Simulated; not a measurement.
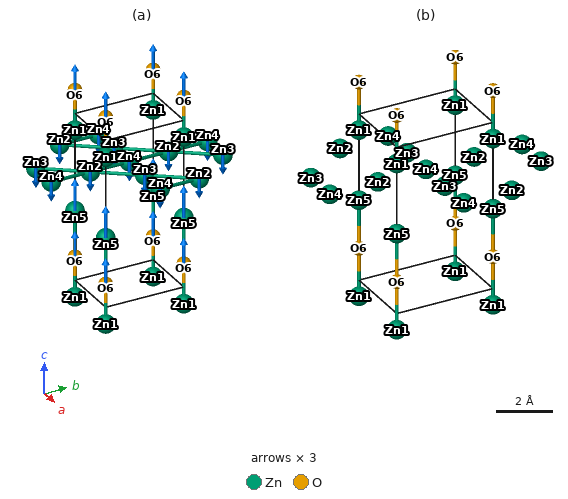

The structure of solid Zn₅O (a generated structure, set up in P6mm) (coarse preliminary run) before (left) and after (right) a relaxation, at one scale. The blue arrows give the displacements (the part carried along by the change of the cell is left out), magnified 3 times.

The picture is a ball-and-stick view of the cell of the calculation, seen slightly off an axis.

Theory: DFT PBE, scalar-relativistic, plane waves, PAW. (plane-wave cutoff 420 eV; k-point mesh 6 × 6 × 4; occupations gaussian; smearing width 0.1 eV; no spin polarisation; cell and atoms relaxed; force threshold 0.04 eV/Å; at most 70 steps)

What changed between the two?

The largest move relative to the cell is that of Zn5, 0.40 Å along +c. By element the largest moves are Zn 0.40 Å, O 0.32 Å. The drawn cell changes as follows: a = b 4.053 → 4.990 Å (+23.1 %), c 6.217 → 6.199 Å (−0.3 %); the volume changes by +51.1 %. Some distances before and after: Zn1–Zn2 2.281 → 2.817 Å, Zn2–Zn3 2.026 → 2.495 Å, Zn1–O6 1.491 → 1.791 Å, Zn5–O6 1.721 → 1.792 Å. The space group (tolerance 0.01 Å) goes from P6mm (No. 183) to P6/mmm (No. 191). The energy falls by 1481 meV per atom in 9 accepted moves (11 points after the start). Largest force component: 13 eV/Å at the start, 0.016 eV/Å at the end. The pressure goes from 69.91 to −0.04 GPa. At 2 points the geometry stayed and the basis and grid were re-selected for the new cell (energy shift of 73.1 meV per atom at most each time).

Limits of the set-up: without a dispersion correction the spacing of layers or molecules that only dispersion holds together is unreliable.

The PBE cell relaxation behind this (6 atoms in its input) took 3.5 min on one thread of Intel Xeon at 2.5 GHz (Skylake/Cascade Lake), with a peak memory of 0.43 GiB. Command: `dft run input.yaml --threads 1 --pin off --max-ram 2560MiB --backend cpu --events-out ev --progress --plain --runs-dir out`. The host was shared, so the time is rough. The program was a development build.
